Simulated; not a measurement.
Structure (in its standard cell), coordinates from a relaxation with DFT, BLYP, plane waves (420 eV) with PAW, scalar-relativistic; the starting structure was generated, so it need not be a known form of this composition:

```
CELL_PARAMETERS angstrom
2.49656 0.00000 0.00000
-1.24828 2.16209 0.00000
0.00000 0.00000 3.93125
ATOMIC_POSITIONS crystal
Fe 0.33333 0.66667 0.25000
Fe 0.66667 0.33333 0.75000
```

Q: Predict the [311] zone-axis pattern (100 kV, kinematic, B = 0.8 Å²).

A: The spots form an oblique net whose two shortest vectors correspond to d = 1.89 Å and 1.45 Å, 86.5° apart. They are 0 -1 1 and -1 1 2. The pattern has symmetry 2. A glide plane extinguishes reflections such as 1 -2 -1, 2 -1 -5.

Strongest reflections with d > 0.80 Å, one of each family (|F|² from tabulated Gaussian fits of the electron scattering factors, times a small damping for the curvature of the Ewald sphere):

```tsv
hkl	d (Å)	I (strongest = 100)
0 1 -1	1.894	100
1 0 -3	1.121	27
1 -1 -2	1.454	18
0 2 -2	0.947	5
1 -3 0	0.817	3
```

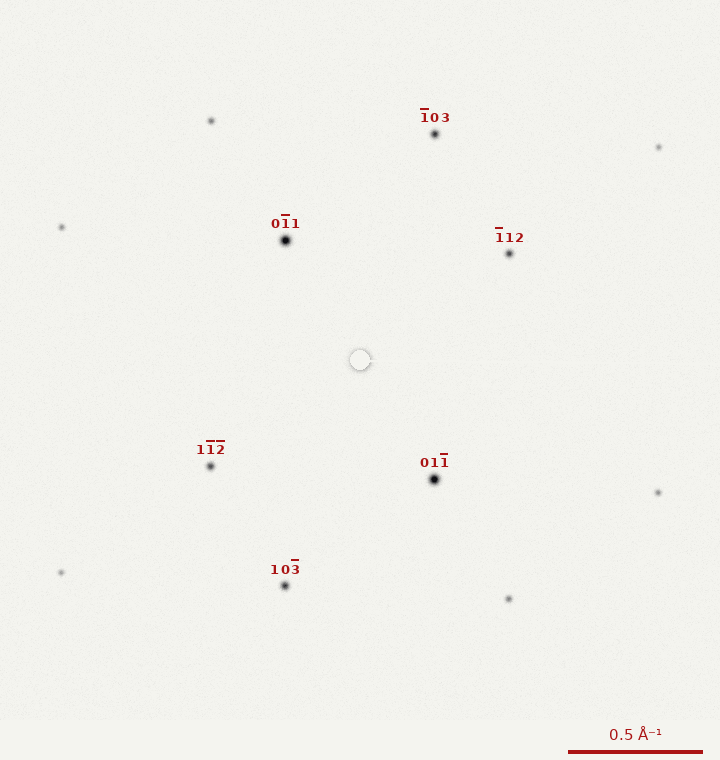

Calculated pattern, seen from the source side with [311] pointing towards the source.

Run time: the BLYP relaxation behind this (2 atoms in its input) took 62 s of wall time on 2 threads of Intel Xeon 6975P-C (Granite Rapids). The host was shared, and the program was a development build.
